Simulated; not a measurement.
System: ThGe₂, space group I4/mmm (No. 139) (cell built by us, not taken from a database).

Structure:
```xyz
3
Lattice="-2.0881 2.0881 4.1243 2.0881 -2.0881 4.1243 2.0881 2.0881 -4.1243" Properties=species:S:1:pos:R:3 pbc="T T T"
Th    0.0000    0.0000    0.0000
Ge    0.0000    0.0000    2.9403
Ge    0.0000    0.0000    5.3084
```

Calculation: plane-wave density functional theory, PAW datasets, Gaussian smearing 0.05 eV: equation of state, the given cell scaled in volume with shape and atoms relaxed at each volume (as far as symmetry leaves them free); third-order Birch-Murnaghan fit. Level: PBEsol, no spin polarisation.

```
     setting     value
     PAW set    soft_2
 wave cutoff    420 eV
      k mesh  10×10×10
symmetry use  detected
```

V(given) is 23.98 Å³/atom.

Predict the energy above the given cell and pressure against V/V(given). The V/V(given) takes the values 0.96, 0.98, 1.00, 1.02, 1.04.

A third-order Birch–Murnaghan fit gives V0 = 23.98 Å³/atom, B0 = 79.7 GPa and B′ = 3.4. The energy above the given cell is 10.18 meV/atom at V/V(given) 0.96 and 8.98 meV/atom at 1.04; the lowest computed point is at V/V(given) 1.00 (0.00 meV/atom). The pressure falls from 3.474 GPa at V/V(given) 0.96 to −2.910 GPa at 1.04, and changes sign near 1.00. The solid is metallic at every point.

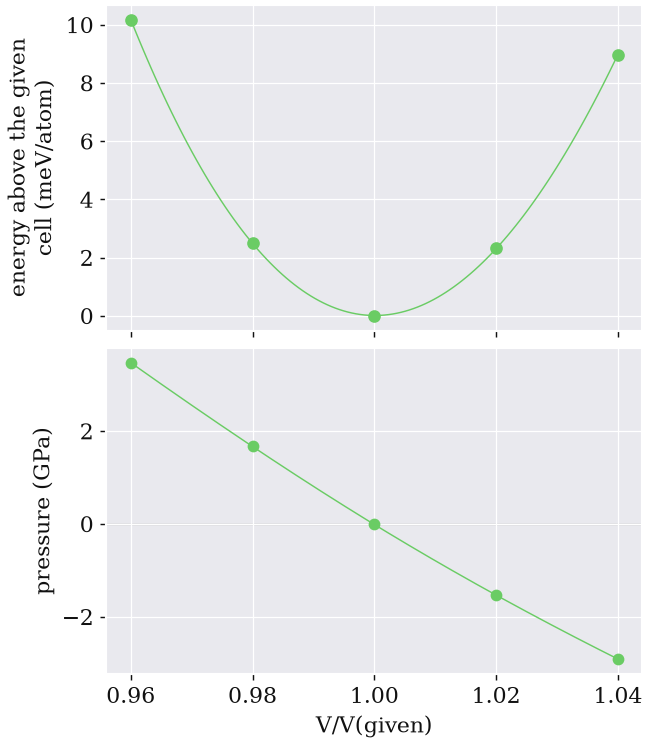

Wall times with 3 atoms in the input, where recorded: PBEsol single point, 12 s; PBEsol fixed-volume relaxation (4 runs), 14 to 15 s each. They ran on 4 threads (processor not recorded). Launch command: `dft run input.yaml --threads 4 --pin off --max-ram 4096MiB --backend cpu --events-out ev --progress --plain --runs-dir out`. Each time covers all that its run computed. The program was a development build.
